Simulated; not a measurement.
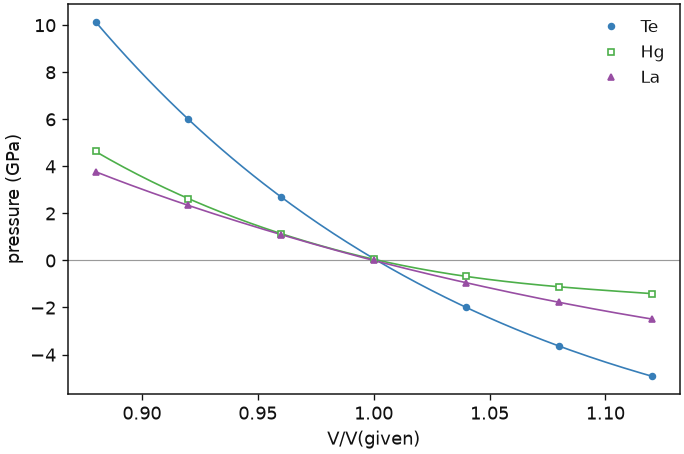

Plotted: pressure against V/V(given), with one curve for each element, for Hg, La and Te (all in space group Im-3m (No. 229)).

Calculation: plane-wave DFT, scalar-relativistic PAW made under PBE with cores redone for the functional, no dispersion; the given relaxed cell is scaled uniformly, energy at zero smearing counts from the unscaled cell, pressure at the given Fermi-Dirac smearing is positive in compression. Level: r2SCAN, no spin polarisation.

- wave cutoff: 500 eV
- smearing width: 0.1 eV

Settings that differ: Te: k mesh 13×13×13; Hg: k mesh 13×13×13; La: k mesh 12×12×12; V(given) differs: Te 28.52 Å³/atom, Hg 26.65 Å³/atom, La 38.46 Å³/atom.

Question: Order the curves by fitted bulk modulus, smallest first.

Answer: Hg 21.8, La 26.0, Te 58.4 GPa.

Question: For Te: how does the pressure vary with V/V(given)?

Answer: It falls from 10.14 GPa at V/V(given) 0.88 to −4.92 GPa at 1.12, and changes sign near 1.00.

Keep in mind: no dispersion: the cell expands far past the measured one (Hg).

The computed values:

Te:
| V/V(given) | pressure (GPa) |
| --- | --- |
| 0.88 | 10.14 |
| 0.92 | 6.00 |
| 0.96 | 2.70 |
| 1.00 | 0.08 |
| 1.04 | −2.00 |
| 1.08 | −3.64 |
| 1.12 | −4.92 |

Hg:
| V/V(given) | pressure (GPa) |
| --- | --- |
| 0.88 | 4.63 |
| 0.92 | 2.63 |
| 0.96 | 1.14 |
| 1.00 | 0.05 |
| 1.04 | −0.68 |
| 1.08 | −1.12 |
| 1.12 | −1.41 |

La:
| V/V(given) | pressure (GPa) |
| --- | --- |
| 0.88 | 3.77 |
| 0.92 | 2.34 |
| 0.96 | 1.10 |
| 1.00 | 0.00 |
| 1.04 | −0.95 |
| 1.08 | −1.78 |
| 1.12 | −2.49 |

Time and hardware: 21 timed runs behind this (r2SCAN equation of state) took 4 to 9.1 s of wall time each (median 6.2 s), on one thread of Intel Xeon Platinum 8259CL (Skylake/Cascade Lake). Launch command: `dft run input.yaml --threads 1 --pin off --max-ram 3584MiB --backend cpu --events-out ev --progress --plain --runs-dir out`. The hosts were shared, so the times are rough. The program was a development build.
